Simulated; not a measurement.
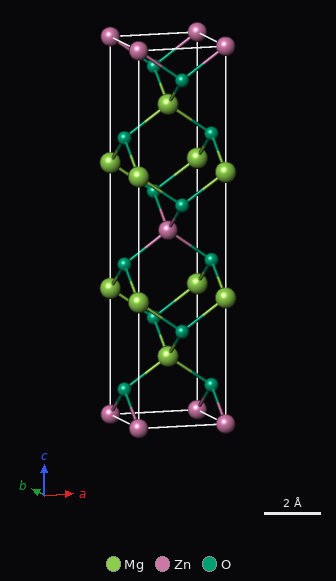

Normal modes of a crystal of Mg2ZnO3 (a generated structure), space group I-4m2 (No. 119), at the zone centre. The picture is a ball-and-stick view of the conventional cell (2 times the calculation's cell), seen slightly off an axis. Lengths and directions refer to the drawn axes.

The calculation used DFT PBE, scalar-relativistic, plane waves, PAW. Set-up: plane-wave cutoff 420 eV; k-point mesh 12 × 12 × 12; occupations fixed; no spin polarisation.

Frequencies are those without the non-analytic (LO–TO) term.

Question: Give the spectrum at this point.

Answer: The calculation's cell holds 6 atoms, so there are 15 optical modes, in 10 levels. The optical modes span 5E + 3B₂ + 2A₁. No level is unstable.

| level | symmetry | frequency (cm⁻¹) | activity |
| --- | --- | --- | --- |
| 1 | E | 148 | infrared- and Raman-active |
| 2 | E | 214 | infrared- and Raman-active |
| 3 | B₂ | 247 | infrared- and Raman-active |
| 4 | A₁ | 338 | Raman-active |
| 5 | E | 392 | infrared- and Raman-active |
| 6 | B₂ | 441 | infrared- and Raman-active |
| 7 | E | 480 | infrared- and Raman-active |
| 8 | E | 515 | infrared- and Raman-active |
| 9 | B₂ | 547 | infrared- and Raman-active |
| 10 | A₁ | 587 | Raman-active |

The modes drawn as arrows (one member of each degenerate set), 6 of the levels:

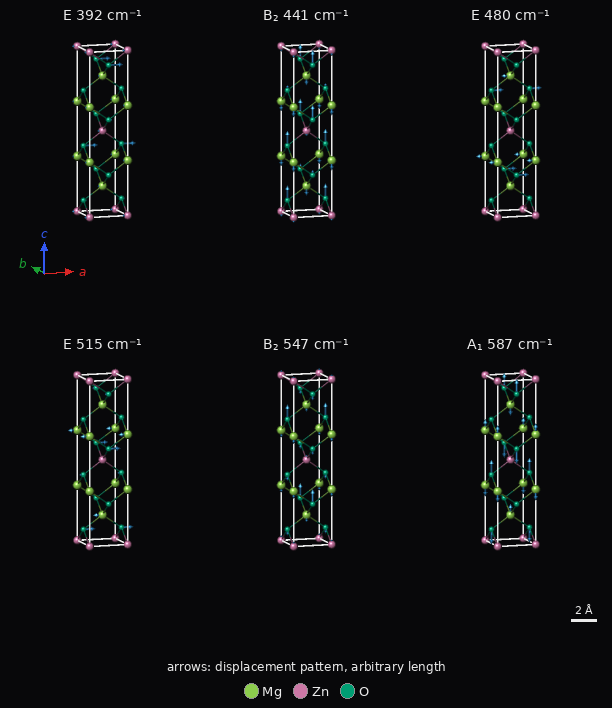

The PBE phonon run behind this took 30 min of wall time on 4 threads of Intel Xeon Platinum 8488C (Sapphire Rapids), with a peak memory of 6.5 GiB. The command was `dft run input.yaml --threads 4 --pin off --max-ram 8192MiB --backend cpu --events-out ev --progress --plain --runs-dir out`. The host was shared, and the program was a development build.
